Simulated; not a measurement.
## Single-point calculation, with input and output: VO2 (part 1 of 3)

VO2 (C2/m, 6 atoms in the cell), computed with DFT PBE+U, scalar-relativistic, plane waves, PAW, Ueff = 4 eV on V atom 1 d; Ueff = 4 eV on V atom 4 d, spin-polarised.

The structure was built on a prototype by a generator; it need not be a known phase. It belongs to a series of runs on one base structure; here: random orbitals: random, high filling. Figures and captions count atoms from 1; the log counts them from 0 in places.

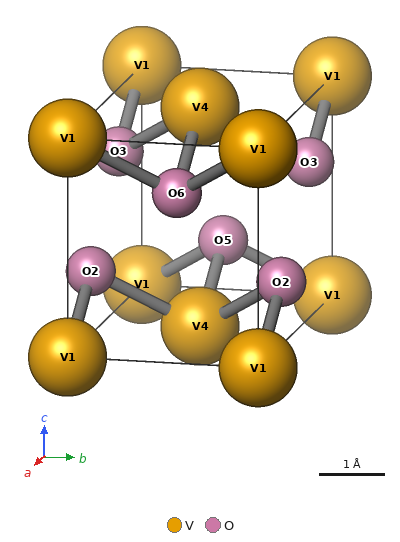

*The structure (ball-and-stick view of the cell of the calculation, set on other vectors, seen slightly off an axis; atoms are numbered from 1 in the order of the input). An atom can appear more than once, as a periodic image.*

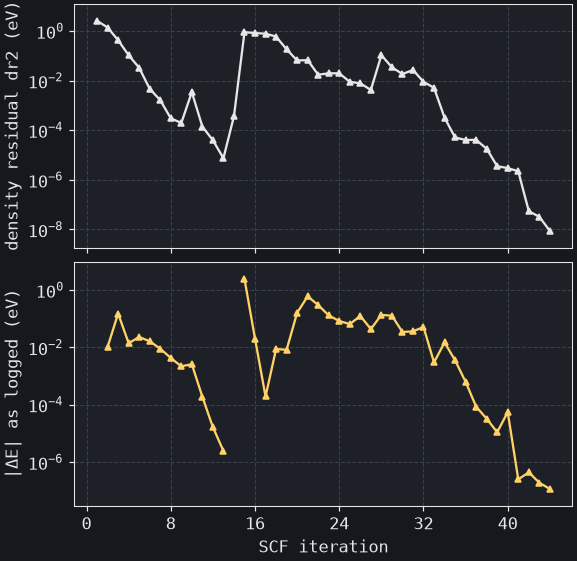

*Convergence of the self-consistent field: density residual dr2 and size of the energy change against the SCF iteration.*

The residual falls unevenly and jumps up by a factor of two or more 4 times on the way down.

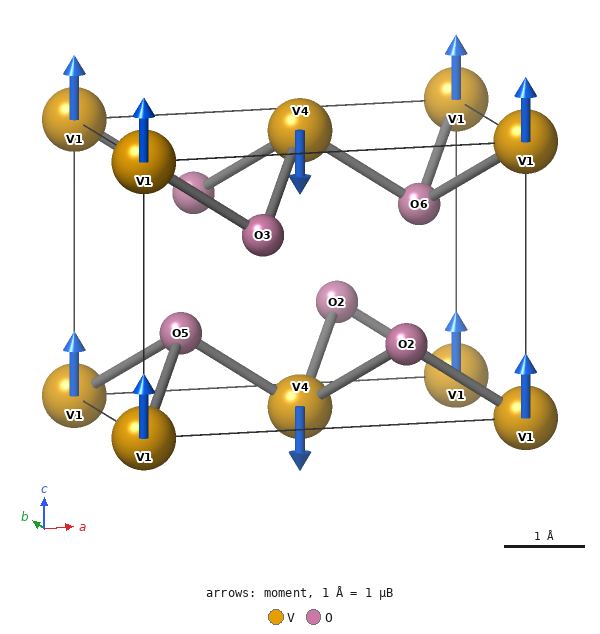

*Magnetic moments of the sites as blue arrows (ball-and-stick view of the cell of the calculation, set on other vectors, seen slightly off an axis; atoms are numbered from 1 in the order of the input); small moments hardly show. The run is collinear, so the axis drawn is arbitrary.*

Site moments: V1 (0.82 μB); V4 (−0.82 μB). They are counted near the atoms and needn't add up to the moment of the cell.

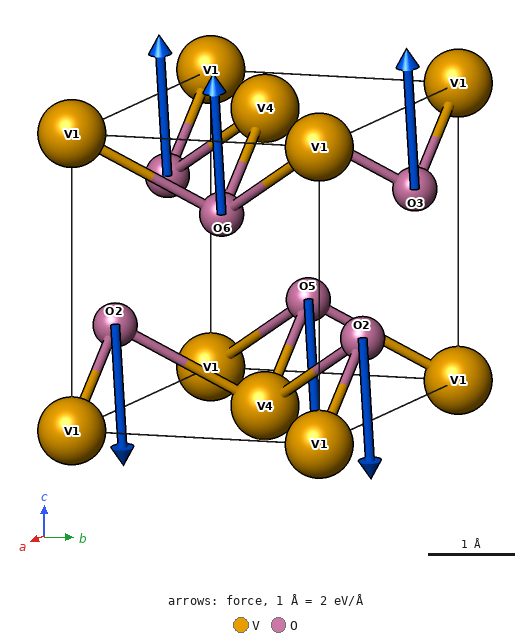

*Forces on the atoms as blue arrows (ball-and-stick view of the cell of the calculation, set on other vectors, seen slightly off an axis; atoms are numbered from 1 in the order of the input).*

The largest act on all 4 O atoms (3.50 eV/Å). The geometry is not a stationary point of this energy.

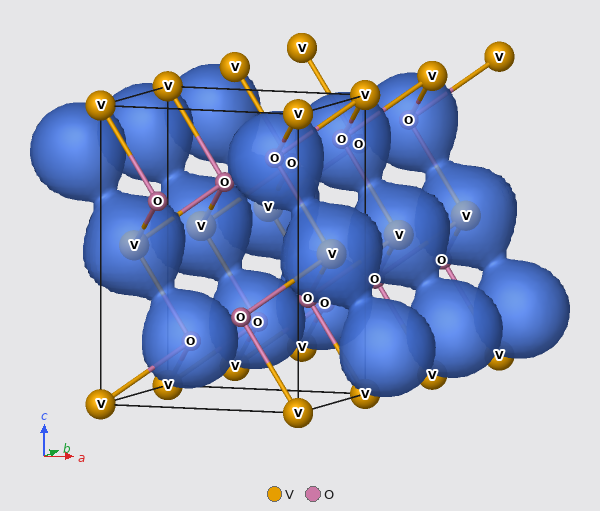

*Isosurface of the valence charge density (pseudo) at 0.8 e/Å³ (blue), seen slightly off an axis. Sticks mark near contacts. The outline is the cell set on symmetry axes of the magnetic structure.*

At this value the density breaks into separate islands; it holds about 75 % of the electrons treated as valence (semicore included). It is pinched off along the V–O (2.06 Å) contacts. On the grid the lowest density along these lines, outside the cores, is 0.95 e/Å³ (V–O, 1.86 Å) and 0.55 e/Å³ (V–O, 2.06 Å). The fields are those of the smooth PAW valence density.

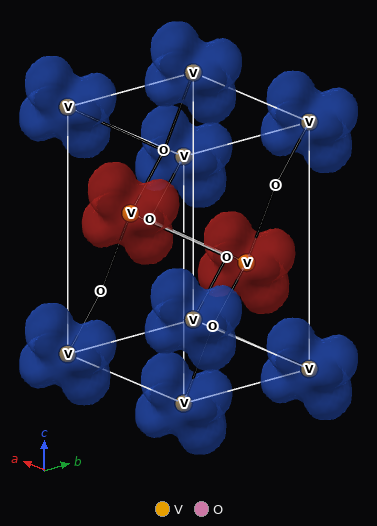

*Isosurfaces of the magnetisation density (up minus down) at +0.1 (blue) and −0.1 e/Å³ (red), seen at an oblique angle. Sticks mark near contacts. The outline is the cell set on symmetry axes of the magnetic structure.*

The cell of the calculation (6 atoms) carries 0.0 μB net.

The input and output of the run follow.

**The input**
```yaml
crystal:
  lattice:
    - [4.98642016, 0.0, 0.0]
    - [4.98642016, 3.05677474, 0.0]
    - [-0.0024546, 0.0, 3.51594903]
  atoms:
    - { symbol: V, position: [0.0, 0.0, 0.0], spin: 1.0 }
    - { symbol: O, position: [0.6879, 0.0, 0.2889] }
    - { symbol: O, position: [0.3121, 0.0, 0.7111] }
    - { symbol: V, position: [0.0, 0.5, 0.0], spin: -1.0 }
    - { symbol: O, position: [0.6879, 0.5, 0.2889] }
    - { symbol: O, position: [0.3121, 0.5, 0.7111] }
basis:
  ecutwfc: 420
  ecutrho_ratio: 4
kpoints:
  mp_grid: { grid: [7, 7, 5] }
hamiltonian:
  xc: pbe
  hubbard:
    sites:
      - { site: 0, l: d, u_eff: 4.0, starting_ns: [{ spin: up, occupation_matrix: s0up }, { spin: down, occupation_matrix: s0down }] }
      - { site: 3, l: d, u_eff: 4.0, starting_ns: [{ spin: up, occupation_matrix: s3up }, { spin: down, occupation_matrix: s3down }] }
    occupation_matrices:
      s0up:
        matrix:
          - [0.02038, 0.01604, -0.00076, 0.00611, 0.00821]
          - [0.01604, 0.69376, -0.03208, 0.25667, 0.3449]
          - [-0.00076, -0.03208, 0.02153, -0.01222, -0.01642]
          - [0.00611, 0.25667, -0.01222, 0.11778, 0.13139]
          - [0.00821, 0.3449, -0.01642, 0.13139, 0.19656]
      s0down:
        matrix:
          - [0.02, 0.0, 0.0, 0.0, 0.0]
          - [0.0, 0.02, 0.0, 0.0, 0.0]
          - [0.0, 0.0, 0.02, 0.0, 0.0]
          - [0.0, 0.0, 0.0, 0.02, 0.0]
          - [0.0, 0.0, 0.0, 0.0, 0.02]
      s3up:
        matrix:
          - [0.02, 0.0, 0.0, 0.0, 0.0]
          - [0.0, 0.02, 0.0, 0.0, 0.0]
          - [0.0, 0.0, 0.02, 0.0, 0.0]
          - [0.0, 0.0, 0.0, 0.02, 0.0]
          - [0.0, 0.0, 0.0, 0.0, 0.02]
      s3down:
        matrix:
          - [0.64249, 0.07685, 0.23055, -0.26129, 0.27666]
          - [0.07685, 0.02949, 0.02846, -0.03226, 0.03416]
          - [0.23055, 0.02846, 0.10539, -0.09677, 0.10247]
          - [-0.26129, -0.03226, -0.09677, 0.12968, -0.11613]
          - [0.27666, 0.03416, 0.10247, -0.11613, 0.14296]
    ns_hold: { iters: 12 }
scf:
  occupations: { method: gaussian, width: 0.05 }
  lower_state_search: "off"
  max_iter: 150
output:
  forces: true
  stress: true
  eigenvalues: true
  populations: true
  hubbard: { sites: [{ site: 0, l: d }, { site: 3, l: d }] }
  write_density: true
  write_potential: true
  elf: true
  volumetric_format: npy
magnetization:
  spin_polarized: true
```

Launched with:
```bash
dft run input.yaml --threads 4 --pin off --max-ram 6144MiB --backend cpu --events-out ev --progress --plain --runs-dir out
```

**Log**
```
Warning: crystal.symmetry: narrowed to the stabiliser of the occupation matrices — unitary ops 4 → 2, anti-unitary 4 → 0; lowered by the specified shells (site 0, l: d), (site 3, l: d); largest admitted image defect 2.2e-16, smallest excluded 6.6e-1 — at a splitting's scale: the group the occupation matrices' own texture admits
V: projections on atomic orbitals take those of the free atom [Ne] 3s2 3p6 3d3 4s2, of charge +0.00 (hamiltonian.pseudopotentials.projection_atoms); the dataset's partial waves leave at most 5.8e-7 of an orbital's norm unspanned inside its sphere
O: projections on atomic orbitals take those of the free atom [He] 2s2 2p4, of charge +0.00 (hamiltonian.pseudopotentials.projection_atoms); the dataset's partial waves leave at most 1.9e-8 of an orbital's norm unspanned inside its sphere
Engine: dft, x86_64-unknown-linux-gnu
Pseudopotentials: kind: paw
Pseudopotential: V, paw, valence charge 13, recommended cutoff 420 eV (normal), V.paw
Pseudopotential: O, paw, valence charge 6, recommended cutoff 420 eV (normal), O.paw
Functional definition: PBE
  parameter kappa = 0.804
  parameter beta = 0.06672455060314922
  exchange = pbe_x(kappa = kappa, mu = beta*pi^2/3)
  correlation = pbe_c(beta = beta)
Crystal: 6 atoms, lattice volume = 53.591 Å³
Basis set: ecut = 420 eV, 1041 PW (Γ), exchange–correlation on 72×80×48 points (8 copies of the dense FFT grid, shifted against one another)
Bands: 32, of which v1, the nominal top of the filled ones, is band 25 counted from 1 (24 counted from 0)
Symmetry: 2 space group operations
k-points: 123 of 245
Non-local potential: V, projectors of the file, l = 0: 3, l = 1: 2, l = 2: 3, l = 3: 1
Non-local potential: O, projectors of the file, l = 0: 2, l = 1: 2, l = 2: 1
PAW form: soft (Blöchl's): semilocal exchange-correlation on the pseudo side does not see the compensation charge
PAW one-centre angular grid: V, 590 points (default); XC on 64 Gauss nodes
PAW one-centre angular grid: O, 110 points (default); XC on 64 Gauss nodes
Initial density: superposition of atomic densities (chi_scale 0.1, normalization cell, long waves kept (reshape's long-wave potential 0.00 eV rms))
Starting moments: Σ|m| = 2 μB on 2 of 6 sites
Initial wavefunctions: pseudopotential atomic-orbital guess
Functional: x = pbe(κ = 0.804, μ = 0.2195149727645171), c = pbe(β = 0.06672455060314922)
```

Run time: the run behind this (6 atoms in its input) took 10 s of wall time on 4 threads of AMD EPYC 9R45 (Zen 5), with a peak memory of 0.78 GiB. The host was shared, so the time is rough. The program was a development build.
